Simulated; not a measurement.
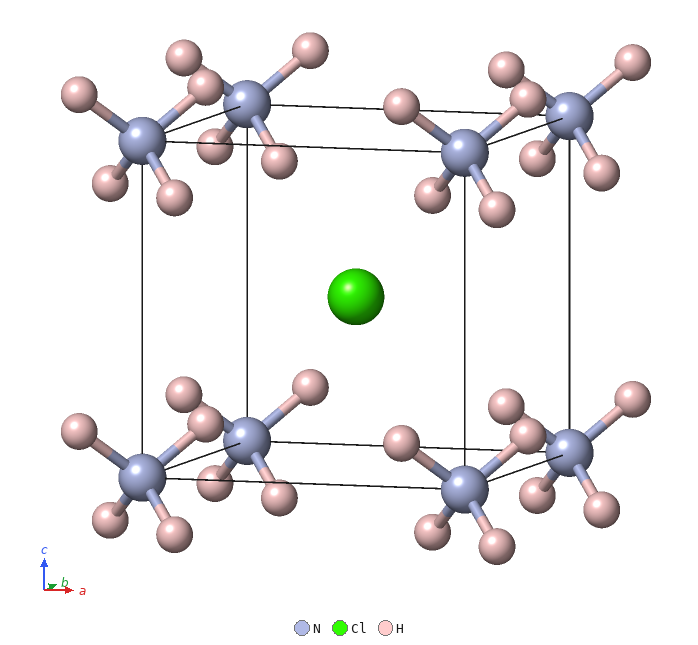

Ball-and-stick model, viewed slightly off an axis. Atoms at the boundary of the simulation cell (the box) are drawn once for each face, edge or corner they touch. Finite groups of bonded atoms are drawn whole.

```
CELL_PARAMETERS angstrom
3.86098 0.00000 0.00000
0.00000 3.86098 0.00000
0.00000 0.00000 3.86098
ATOMIC_POSITIONS crystal
N 0.00000 0.00000 0.00000
Cl 0.50000 0.50000 0.50000
H 0.14800 0.14800 0.14800
H 0.14800 0.85200 0.85200
H 0.85200 0.85200 0.14800
H 0.85200 0.14800 0.85200
```

Method used: DFT, PAW plane waves, LDA. It ran with 420 eV cutoff, the zone sampled with 7×7×7 points, Fermi-Dirac smearing of 0.1 eV, no spin polarisation.

Question: What does a Bader analysis give?

Answer: H +0.50 e; N -1.21 e; Cl -0.77 e.

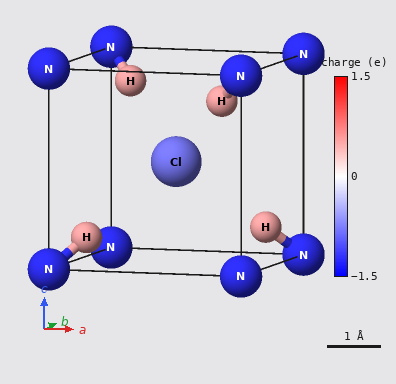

The atoms coloured by those charges.

About the cell: it is a generated cell, made by putting these elements into a known structure type (the compound may or may not exist in this form), and it is unrelaxed. An electronic-structure calculation with the program was run on it.

At this level of theory the cell isn't at rest (compressed, at 6 GPa and force components up to 1.5 eV/Å), so its distances can differ from those at equilibrium, the more so the softer the solid.

Run time: the run behind this (6 atoms in its input) needed 66 s on one thread (processor not recorded). The program was a development build.
